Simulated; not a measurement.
# armchair SiC nanoribbon (N = 8, H edges): bands under strain, part 2 of 3

Wanted: the relaxed geometry and the bands of the armchair SiC nanoribbon (N = 8, H edges).

DFT PBE, plane waves, PAW; relaxation of a wire's period (the session's first sound run).

So far. Step 2 (Relaxing the period): The cell's length comes to 5.384 Å with spin left out.

### 3. The perfect wire

This step: DFT PBE, plane waves, PAW; bands of a perfect wire.

At the relaxed period the bands are computed along the axis; those that cross an energy going forward count the channels that a perfect wire would open there.

File input.yaml:

```yaml
crystal:
  lattice:
    - [20.311, 0.0, 0.0]
    - [0.0, 7.0, 0.0]
    - [0.0, 0.0, 5.3844709031]
  atoms:
    - { symbol: Si, position: [0.236009977, 0.5, 0.00763467] }
    - { symbol: Si, position: [0.386246816, 0.5, 0.000523655] }
    - { symbol: Si, position: [0.538293713, 0.5, 0.999786898] }
    - { symbol: Si, position: [0.690913082, 0.5, 0.999945813] }
    - { symbol: C, position: [0.233979601, 0.5, 0.331495363] }
    - { symbol: C, position: [0.385438478, 0.5, 0.332981041] }
    - { symbol: C, position: [0.537771283, 0.5, 0.332497165] }
    - { symbol: C, position: [0.689876834, 0.5, 0.332805201] }
    - { symbol: H, position: [0.827724594, 0.5, 0.369356807] }
    - { symbol: H, position: [0.186633965, 0.5, 0.427051599] }
    - { symbol: Si, position: [0.309086918, 0.5, 0.499945813] }
    - { symbol: Si, position: [0.461706287, 0.5, 0.499786898] }
    - { symbol: Si, position: [0.613753184, 0.5, 0.500523655] }
    - { symbol: Si, position: [0.763990023, 0.5, 0.50763467] }
    - { symbol: C, position: [0.310123166, 0.5, 0.832805201] }
    - { symbol: C, position: [0.462228717, 0.5, 0.832497165] }
    - { symbol: C, position: [0.614561522, 0.5, 0.832981041] }
    - { symbol: C, position: [0.766020399, 0.5, 0.831495363] }
    - { symbol: H, position: [0.172275406, 0.5, 0.869356807] }
    - { symbol: H, position: [0.813366035, 0.5, 0.927051599] }
kpoints:
  mp_grid: { grid: [1, 1, 15] }
  band_path: { path: ["Γ", Z], npoints: 90 }
scf:
  occupations: { method: fermi_dirac, width: 0.05 }
hamiltonian:
  xc: pbe
output:
  dos: { e_range: [-5, 4] }
  write_potential: true
  write_density: true
  volumetric_format: npy
```

Run with:

```
dft run input.yaml --threads 4 --pin off --max-ram 16384MiB --backend cpu --events-out ev --progress --plain --runs-dir out
```

Numbers of over 12 decimals in the logs are rounded to 6 here.

Output:

```text
[...]
Crystal: 20 atoms, lattice volume = 765.548 Å³
Basis set: ecut = 420 eV, 14921 PW (Γ)
Bands: 54, of which v1, the nominal top of the filled ones, is band 34 counted from 1 (33 counted from 0)
Symmetry: 4 space group operations
[...]
k-points: 8 of 15 (time reversal used)
[...]
SCF iter   1: F=—  HF=-7151.601058 eV  |F-HF|=—  |Δ(HF+E_count)|=         —  Δρ=1.88e-3  dr2=4.70e-2  ethr=1.77e-3  ⟨swp⟩=9.9  Hψ=2698  notcnv=0  defer=29
[...]
SCF iter   8: F=-7151.615951 eV  HF=-7151.615951 eV  |F-HF|=2.17e-8  |Δ(HF+E_count)|=   2.14e-7  Δρ=2.37e-6  dr2=3.62e-8  ethr=1.47e-10  ⟨swp⟩=18.6  Hψ=2506  notcnv=0
SCF 1 converged in 8 iterations: F = -7151.615951 eV  dr2 = 3.62e-8
[...]
NSCF: frozen V_eff on 91 k-points
WARN: The output density's exchange-correlation potential varies sharply where the density is thin. Do not read a vacuum level from v_tot or v_xc, or from such a field of the output density. On a cell that repeats whose density bears no net charge and no dipole along the vacuum's axis use v_es (v_loc + v_h of the components); under efield.dipole_correction with no amplitude use v_es + v_field, which holds any externa [...]
SCF converged after 8 iterations
Free energy (F): -7151.615951 eV
[...]
Internal energy: -7151.615951 eV  (E = F + TS)
E sigma→0 (E₀):  -7151.615951 eV
Fermi energy:    -0.464513 eV
[...]
--- Band table (eV; the first three rows and the last of 8) ---
  k-point 0: bands = [... 30 lower, -2.2531, -2.0611, -1.8778, -1.6044, 0.6885, 0.8158, 0.8988, 1.1981, ... 16 higher]
  k-point 1: bands = [... 30 lower, -2.3329, -2.0769, -1.9402, -1.6534, 0.7281, 0.8844, 0.9975, 1.1873, ... 16 higher]
  k-point 2: bands = [... 30 lower, -2.5436, -2.1969, -2.0304, -1.7896, 0.8293, 0.9870, 1.2417, 1.2731, ... 16 higher]
  k-point 7: bands = [... 30 lower, -3.2057, -2.9932, -2.4740, -2.3653, 0.9403, 1.0550, 1.8894, 2.1285, ... 16 higher]
```

Wall time 92 s (4 threads of Arm Neoverse V1, shared host); peak memory 2.4 GiB.

Reading the cycles: dr2 is the Hartree energy of the density residual (eV), the measure of convergence; HF is the Harris–Foulkes estimate of the energy, which meets the free energy F at convergence.

This step gave:

```
band gap : 2.293 eV
```

The electronic bands at the labelled points (eV, zero at the Fermi level):

```csv
point,band 31,band 32,band 33,band 34,band 35,band 36,band 37,band 38
Γ,-1.79,-1.60,-1.41,-1.14,1.15,1.28,1.36,1.66
Z,-2.64,-2.64,-1.96,-1.96,1.46,1.46,2.47,2.47
```

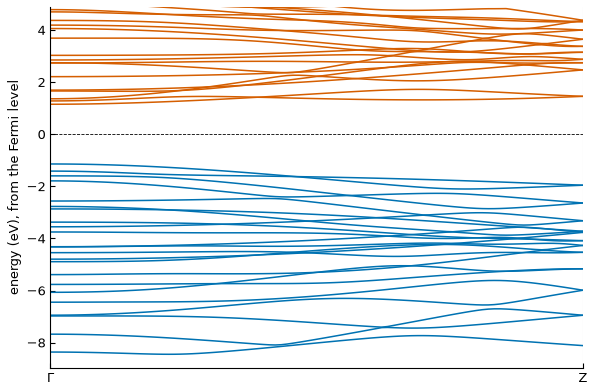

Electronic bands along the path; lines of filled and empty bands in two colours.

The gap is 2.29 eV, with spin left out.

On this path the gap is direct, 2.29 eV, with the valence top at Γ and the conduction bottom at Γ.

### 4. At a strained period, period over the relaxed period 0.96, k-mesh 1×1×12

This step: DFT PBE, plane waves, PAW; relaxation at a fixed period.

The period is set to 0.96 times the relaxed one and the atoms relax within it: strain changes bond lengths and angles, which shifts the bands against each other. Against the first PBE run of this kind, the mesh along the wire has 12 points against 15.

The cell differs from the one that the last finished run ended in (c 5.384 → 5.169 Å).

Changes to input.yaml since step 3:

```diff
@@ -4,3 +4,3 @@
     - [0.0, 7.0, 0.0]
-    - [0.0, 0.0, 5.3844709031]
+    - [0.0, 0.0, 5.169092067]
   atoms:
@@ -27,3 +27,3 @@
 kpoints:
-  mp_grid: { grid: [1, 1, 15] }
+  mp_grid: { grid: [1, 1, 12] }
   band_path: { path: ["Γ", Z], npoints: 90 }
@@ -33,6 +33,6 @@
   xc: pbe
+relax:
+  max_steps: 40
+  f_tol: 0.02
 output:
-  dos: { e_range: [-5, 4] }
-  write_potential: true
-  write_density: true
-  volumetric_format: npy
+  stress: true
```

Output:

```text
Warning: output.stress: scf.convergence.dr2_threshold = 1e-7 eV (the SCF's general default) is looser than the 2e-9 eV advised for a printed stress (1e-10 eV for each atom of the cell: 20). What an SCF threshold leaves in a stress goes as its square root, and in the free energy as the threshold itself, and one threshold admits the most on a small cell: [figures from the program's tests cut] Every solve of this run an [...]
[...]
Crystal: 20 atoms, lattice volume = 734.926 Å³
Basis set: ecut = 420 eV, 14385 PW (Γ), exchange–correlation on 288×96×72 points (8 copies of the dense FFT grid, shifted against one another)
Bands: 54, of which v1, the nominal top of the filled ones, is band 34 counted from 1 (33 counted from 0)
Symmetry: 4 space group operations
[...]
k-points: 7 of 12 (time reversal used)
[...]
SCF iter   1: F=—  HF=-7150.871250 eV  |F-HF|=—  |Δ(HF+E_count)|=         —  Δρ=2.07e-3  dr2=6.44e-2  ethr=1.77e-3  ⟨swp⟩=10.4  Hψ=2395  notcnv=0  defer=30
[...]
SCF iter   6: F=-7150.881238 eV  HF=-7150.881237 eV  |F-HF|=9.61e-7  |Δ(HF+E_count)|=   1.29e-5  Δρ=1.38e-5  dr2=2.24e-6  ethr=1.47e-8  ⟨swp⟩=5.0  Hψ=1221  notcnv=0
SCF 1 converged in 6 iterations: F = -7150.881238 eV  dr2 = 2.24e-6
[...]
relax step   1: F+E_penalty+E_count = -7150.88123760 eV  Δ(F+E_penalty+E_count) = +0.000e0 eV  max|allowed force component| = 1.560e0 eV/Å  Δτ_max = 0.0000 Å  (6 SCF iters, dr2 threshold 1.00e-5 eV, accepted)
[...]
SCF iter   5: F=-7151.067702 eV  HF=-7151.067721 eV  |F-HF|=1.87e-5  |Δ(HF+E_count)|=   1.41e-5  Δρ=5.16e-5  dr2=2.90e-5  ethr=1.47e-7  ⟨swp⟩=3.0  Hψ=1273  notcnv=0
SCF 2 converged in 5 iterations: F = -7151.067702 eV  dr2 = 2.90e-5
[...]
relax step   2: F+E_penalty+E_count = -7151.06770238 eV  Δ(F+E_penalty+E_count) = -1.865e-1 eV  max|allowed force component| = 7.974e-1 eV/Å  Δτ_max = 0.0631 Å  (5 SCF iters, dr2 threshold 1.00e-4 eV, accepted)
SCF iter   1: F=—  HF=-7151.172782 eV  |F-HF|=—  |Δ(HF+E_count)|=         —  Δρ=4.14e-3  dr2=1.06e-1  ethr=1.58e-3  ⟨swp⟩=4.0  Hψ=945  notcnv=0  defer=78
[...]
SCF iter   6: F=-7151.143590 eV  HF=-7151.143590 eV  |F-HF|=6.32e-7  |Δ(HF+E_count)|=   6.28e-6  Δρ=1.39e-5  dr2=2.43e-6  ethr=5.84e-8  ⟨swp⟩=4.1  Hψ=1091  notcnv=0
SCF 3 converged in 6 iterations: F = -7151.143590 eV  dr2 = 2.43e-6
[...]
relax step   3: F+E_penalty+E_count = -7151.14358979 eV  Δ(F+E_penalty+E_count) = -7.589e-2 eV  max|allowed force component| = 1.205e-1 eV/Å  Δτ_max = 0.0522 Å  (6 SCF iters, dr2 threshold 3.97e-5 eV, accepted)
[...]
relax step   4: F+E_penalty+E_count = -7151.14481112 eV  Δ(F+E_penalty+E_count) = -1.221e-3 eV  max|allowed force component| = 7.500e-2 eV/Å  Δτ_max = 0.0159 Å  (5 SCF iters, dr2 threshold 9.07e-7 eV, accepted)
SCF iter   1: F=—  HF=-7151.144389 eV  |F-HF|=—  |Δ(HF+E_count)|=         —  Δρ=1.91e-4  dr2=2.11e-4  ethr=1.52e-6  ⟨swp⟩=2.1  Hψ=780  notcnv=0  defer=78
[...]
SCF iter   5: F=-7151.145067 eV  HF=-7151.145067 eV  |F-HF|=3.60e-8  |Δ(HF+E_count)|=   7.05e-8  Δρ=2.34e-6  dr2=6.80e-8  ethr=1.47e-10  ⟨swp⟩=4.0  Hψ=1434  notcnv=0
SCF 5 converged in 5 iterations: F = -7151.145067 eV  dr2 = 6.80e-8
relax step   5: F+E_penalty+E_count = -7151.14506742 eV  Δ(F+E_penalty+E_count) = -2.563e-4 eV  max|allowed force component| = 6.624e-3 eV/Å  Δτ_max = 0.0039 Å  (5 SCF iters, accepted)
[...]
the band table was solved once a step of the walk had ended and its energy, with any forces and stress, was formed, with the checks that follow a solve (2841 applications of the Hamiltonian). They found nothing against the state; the energy, forces and stress were not computed again (output.eigenvalues in the input reference)
[...]
SCF converged after 5 iterations
Free energy (F): -7151.145067 eV
[...]
Internal energy: -7151.145067 eV  (E = F + TS)
E sigma→0 (E₀):  -7151.145067 eV
Fermi energy:    -0.288040 eV
[...]
--- Forces (eV/Å), atoms counted from 1 ---
  atom   1  Si    -0.00313932     0.00000000     0.00662207
  atom   2  Si    -0.00097742     0.00000000     0.00038783
  atom   3  Si    -0.00096460     0.00000000     0.00041217
  atom   4  Si     0.00369251     0.00000000    -0.00095737
  atom   5  C      0.00289711     0.00000000    -0.00247841
  atom   6  C      0.00141650     0.00000000     0.00118047
  atom   7  C     -0.00017731     0.00000000    -0.00087959
  atom   8  C     -0.00102451     0.00000000    -0.00209154
  atom   9  H     -0.00013788     0.00000000    -0.00255100
  atom  10  H      0.00162869     0.00000000     0.00033680
  atom  11  Si    -0.00369251     0.00000000    -0.00095737
  atom  12  Si     0.00096460     0.00000000     0.00041217
  atom  13  Si     0.00097742     0.00000000     0.00038783
  atom  14  Si     0.00313932     0.00000000     0.00662207
  atom  15  C      0.00102451     0.00000000    -0.00209154
  atom  16  C      0.00017731     0.00000000    -0.00087959
  atom  17  C     -0.00141650     0.00000000     0.00118047
  atom  18  C     -0.00289711     0.00000000    -0.00247841
  atom  19  H      0.00013788     0.00000000    -0.00255100
  atom  20  H     -0.00162869     0.00000000     0.00033680
  max |Σ_I F_I| component: 3.71e-5 eV/Å
--- Stress (GPa, compression-positive) ---
       -0.000085       0.000000       0.000000
        0.000000       0.335513       0.000000
        0.000000       0.000000       4.993906
  P = ⅓ Tr σ = 1.7764 GPa (17.764 kbar)
--- Band table (eV; the first three rows and the last of 7) ---
  k-point 0: bands = [... 30 lower, -2.0261, -1.9636, -1.6346, -1.4557, 0.9499, 1.1334, 1.3301, 1.3876, ... 16 higher]
  k-point 1: bands = [... 30 lower, -2.0977, -2.0326, -1.7525, -1.5294, 0.9876, 1.2042, 1.4261, 1.4790, ... 16 higher]
  k-point 2: bands = [... 30 lower, -2.4316, -2.1214, -1.9821, -1.7306, 1.0889, 1.1788, 1.5412, 1.6774, ... 16 higher]
  k-point 6: bands = [... 30 lower, -3.0158, -3.0158, -2.3561, -2.3561, 1.0595, 1.0595, 2.1055, 2.1055, ... 16 higher]
--- Relaxed structure (5 steps of the walk, 5 accepted, 0 SCFs on fresh bases) ---
  F+E_penalty+E_count = -7151.14506742 eV   max|allowed force component| = 6.624e-3 eV/Å
  atoms:
    - { symbol: Si, position: [0.231682, 0.5, 0.00229379] }
    - { symbol: Si, position: [0.384693, 0.5, -0.00269828] }
    - { symbol: Si, position: [0.538865, 0.5, 0.996836] }
    - { symbol: Si, position: [0.693639, 0.5, 0.996226] }
    - { symbol: C, position: [0.229317, 0.5, 0.336124] }
    - { symbol: C, position: [0.383824, 0.5, 0.336417] }
    - { symbol: C, position: [0.538253, 0.5, 0.335979] }
    - { symbol: C, position: [0.692465, 0.5, 0.336485] }
    - { symbol: H, position: [0.830780, 0.5, 0.351557] }
    - { symbol: H, position: [0.183463, 0.5, 0.444860] }
    - { symbol: Si, position: [0.306361, 0.5, 0.496226] }
    - { symbol: Si, position: [0.461135, 0.5, 0.496836] }
    - { symbol: Si, position: [0.615307, 0.5, 0.497302] }
    - { symbol: Si, position: [0.768318, 0.5, 0.502294] }
    - { symbol: C, position: [0.307535, 0.5, 0.836485] }
    - { symbol: C, position: [0.461747, 0.5, 0.835979] }
    - { symbol: C, position: [0.616176, 0.5, 0.836417] }
    - { symbol: C, position: [0.770683, 0.5, 0.836124] }
    - { symbol: H, position: [0.169220, 0.5, 0.851557] }
    - { symbol: H, position: [0.816537, 0.5, 0.944860] }
```

It took 1.7 min on 4 threads; peak memory 2.4 GiB; 6.8 min of CPU time.

Step by step:

| step | energy less that of the first step (eV) | largest force component (eV/Å) |
| --- | --- | --- |
| 1 | 0.0000 | 1.5605 |
| 2 | -0.1865 | 0.7974 |
| 3 | -0.2624 | 0.1205 |
| 4 | -0.2636 | 0.0750 |
| 5 | -0.2638 | 0.0066 |

Forces are held to the 4 operations that the run works with; a distortion that breaks them can't arise in this run.

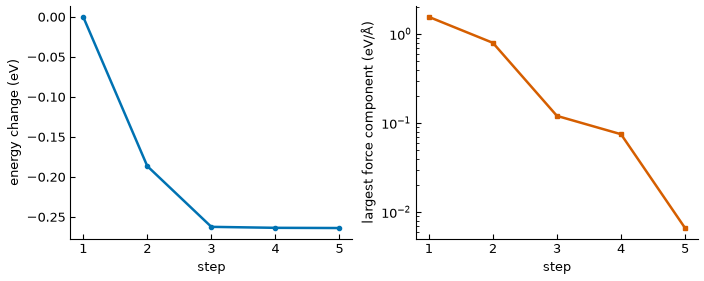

Energy and largest force along the relaxation.

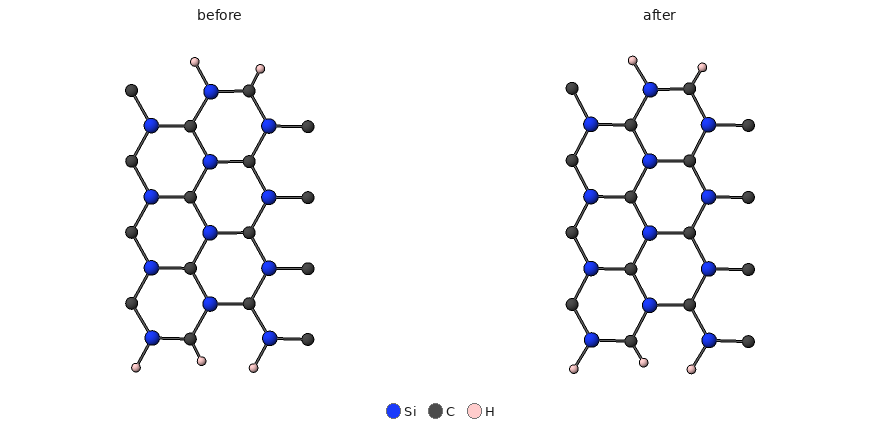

The structure before and after the relaxation, drawn at the same scale.

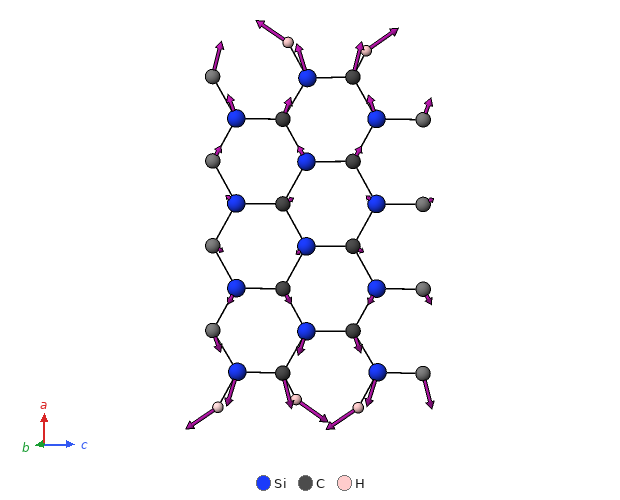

Displacements in the relaxation, exaggerated; the longest in the cell stands for 0.11 Å. Some periodic images of atoms are drawn too.

The atoms that moved most (Å):

```csv
atom,dx,dy,dz,length
H10,-0.064,0.000,0.092,0.112
H20,0.064,0.000,0.092,0.112
H19,-0.062,0.000,-0.092,0.111
H9,0.062,0.000,-0.092,0.111
C18,0.095,0.000,0.024,0.098
C5,-0.095,0.000,0.024,0.098
Si1,-0.088,0.000,-0.028,0.092
Si14,0.088,0.000,-0.028,0.092
```

Final coordinates:

```cif
data_structure
_symmetry_space_group_name_H-M 'P 1'
_symmetry_Int_Tables_number 1
_cell_length_a 20.3110
_cell_length_b 7.0000
_cell_length_c 5.1691
_cell_angle_alpha 90.000
_cell_angle_beta 90.000
_cell_angle_gamma 90.000
_cell_volume 734.93
loop_
_atom_site_label
_atom_site_type_symbol
_atom_site_fract_x
_atom_site_fract_y
_atom_site_fract_z
_atom_site_occupancy
Si1 Si 0.23168 0.50000 0.00229 1
Si2 Si 0.38469 0.50000 0.99730 1
Si3 Si 0.53887 0.50000 0.99684 1
Si4 Si 0.69364 0.50000 0.99623 1
C5 C 0.22932 0.50000 0.33612 1
C6 C 0.38382 0.50000 0.33642 1
C7 C 0.53825 0.50000 0.33598 1
C8 C 0.69247 0.50000 0.33649 1
H9 H 0.83078 0.50000 0.35156 1
H10 H 0.18346 0.50000 0.44486 1
Si11 Si 0.30636 0.50000 0.49623 1
Si12 Si 0.46113 0.50000 0.49684 1
Si13 Si 0.61531 0.50000 0.49730 1
Si14 Si 0.76832 0.50000 0.50229 1
C15 C 0.30753 0.50000 0.83649 1
C16 C 0.46175 0.50000 0.83598 1
C17 C 0.61618 0.50000 0.83642 1
C18 C 0.77068 0.50000 0.83612 1
H19 H 0.16922 0.50000 0.85156 1
H20 H 0.81654 0.50000 0.94486 1
```

This step gave:

```
band gap : 2.400 eV
```

Electronic bands along the path, in eV, zero at the Fermi level:

```csv
point,band 31,band 32,band 33,band 34,band 35,band 36,band 37,band 38
Γ,-1.74,-1.68,-1.35,-1.17,1.24,1.42,1.62,1.68
Z,-2.73,-2.73,-2.07,-2.07,1.35,1.35,2.39,2.39
```

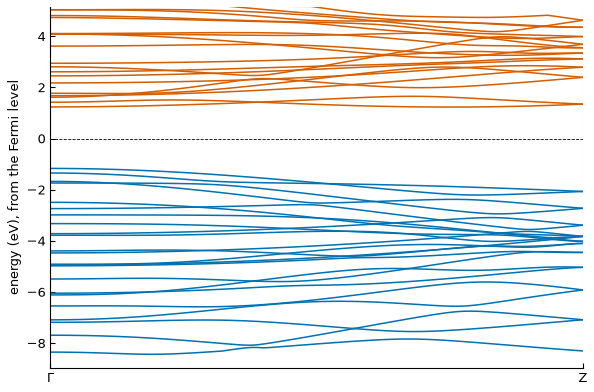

Electronic bands along the path; lines of filled and empty bands in two colours.

The gap is 2.40 eV, against 2.29 eV under PBE at the relaxed period.

### 5. At a strained period, period over the relaxed period 0.98, k-mesh 1×1×12

The period is set to 0.98 times the relaxed one and the atoms relax within it: strain changes bond lengths and angles, which shifts the bands against each other. Against the first PBE run of this kind, the mesh along the wire has 12 points against 15.

The cell differs from the one that the last finished run ended in (c 5.169 → 5.277 Å).

Changes to input.yaml since step 4:

```diff
@@ -4,3 +4,3 @@
     - [0.0, 7.0, 0.0]
-    - [0.0, 0.0, 5.169092067]
+    - [0.0, 0.0, 5.2767814851]
   atoms:
```

Output:

```text
[...]
Crystal: 20 atoms, lattice volume = 750.237 Å³
Basis set: ecut = 420 eV, 14609 PW (Γ), exchange–correlation on 288×96×72 points (8 copies of the dense FFT grid, shifted against one another)
Bands: 54, of which v1, the nominal top of the filled ones, is band 34 counted from 1 (33 counted from 0)
Symmetry: 4 space group operations
[...]
- { symbol: Si, position: [0.461420, 0.5, 0.498463] }
    - { symbol: Si, position: [0.614460, 0.5, 0.499057] }
    - { symbol: Si, position: [0.766009, 0.5, 0.505132] }
    - { symbol: C, position: [0.308937, 0.5, 0.834521] }
    - { symbol: C, position: [0.462021, 0.5, 0.834092] }
    - { symbol: C, position: [0.615343, 0.5, 0.834556] }
    - { symbol: C, position: [0.768321, 0.5, 0.833817] }
    - { symbol: H, position: [0.171032, 0.5, 0.860022] }
    - { symbol: H, position: [0.814888, 0.5, 0.936166] }
[key lines of the parts left out:]
SCF converged after 5 iterations
Free energy (F): -7151.500104 eV
Fermi energy:    -0.371376 eV
P = ⅓ Tr σ = 0.9308 GPa (9.308 kbar)
```

Wall time 1.7 min (4 threads); peak memory 2.4 GiB.

The steps of the relaxation:

```
step  energy less that of the first step (eV)  largest force component (eV/Å)
   1                                   0.0000                          0.6911
   2                                  -0.0421                          0.3563
   3                                  -0.0581                          0.0528
   4                                  -0.0583                          0.0112
```

Forces are held to the 4 operations that the run works with; a distortion that breaks them can't arise in this run.

The atoms that moved most (Å):

```csv
atom,dx,dy,dz,length
H20,0.031,0.000,0.048,0.057
H10,-0.031,0.000,0.048,0.057
H9,0.025,0.000,-0.049,0.055
H19,-0.025,0.000,-0.049,0.055
C18,0.047,0.000,0.012,0.048
C5,-0.047,0.000,0.012,0.048
Si1,-0.041,0.000,-0.013,0.043
Si14,0.041,0.000,-0.013,0.043
```

The relaxed structure:

```xyz
20
Lattice="20.3110 0.0000 0.0000 0.0000 7.0000 0.0000 0.0000 0.0000 5.2768" Properties=species:S:1:pos:R:3
Si    4.7526    3.5000    0.0271
Si    7.8307    3.5000   -0.0050
Si   10.9391    3.5000    5.2687
Si   14.0599    3.5000    5.2676
C     4.7056    3.5000    1.7615
C     7.8128    3.5000    1.7654
C    10.9269    3.5000    1.7629
C    14.0362    3.5000    1.7652
H    16.8372    3.5000    1.8998
H     3.7598    3.5000    2.3016
Si    6.2511    3.5000    2.6292
Si    9.3719    3.5000    2.6303
Si   12.4803    3.5000    2.6334
Si   15.5584    3.5000    2.6655
C     6.2748    3.5000    4.4036
C     9.3841    3.5000    4.4013
C    12.4982    3.5000    4.4038
C    15.6054    3.5000    4.3999
H     3.4738    3.5000    4.5381
H    16.5512    3.5000    4.9399
```

The electronic bands at the labelled points (eV, zero at the Fermi level):

| point | band 31 | band 32 | band 33 | band 34 | band 35 | band 36 | band 37 | band 38 |
| --- | --- | --- | --- | --- | --- | --- | --- | --- |
| Γ | -1.74 | -1.67 | -1.39 | -1.16 | 1.19 | 1.35 | 1.48 | 1.68 |
| Z | -2.69 | -2.69 | -2.02 | -2.02 | 1.40 | 1.40 | 2.43 | 2.43 |

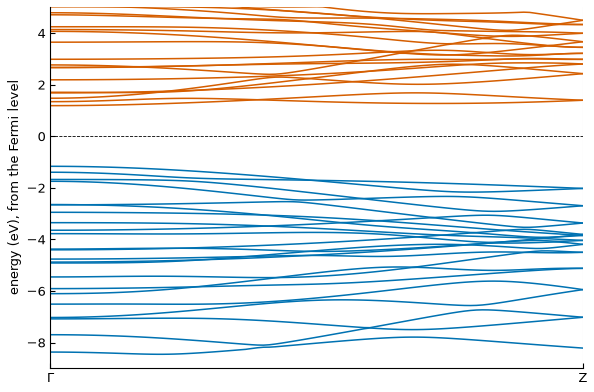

Electronic bands along the path; lines of filled and empty bands in two colours.

The gap is 2.35 eV, against 2.29 eV under PBE at the relaxed period.

[end of part 2 of 3]

[Logs are printed without paths, hosts, clocks, repeated set-up lines and the standing remarks that a program may print on its own settings, such as how far it seeks lower states.]

[Hosts, paths, dates, database ids (printed as entryN), source tags and the programs' standing remarks are cut or masked in the printed files.]
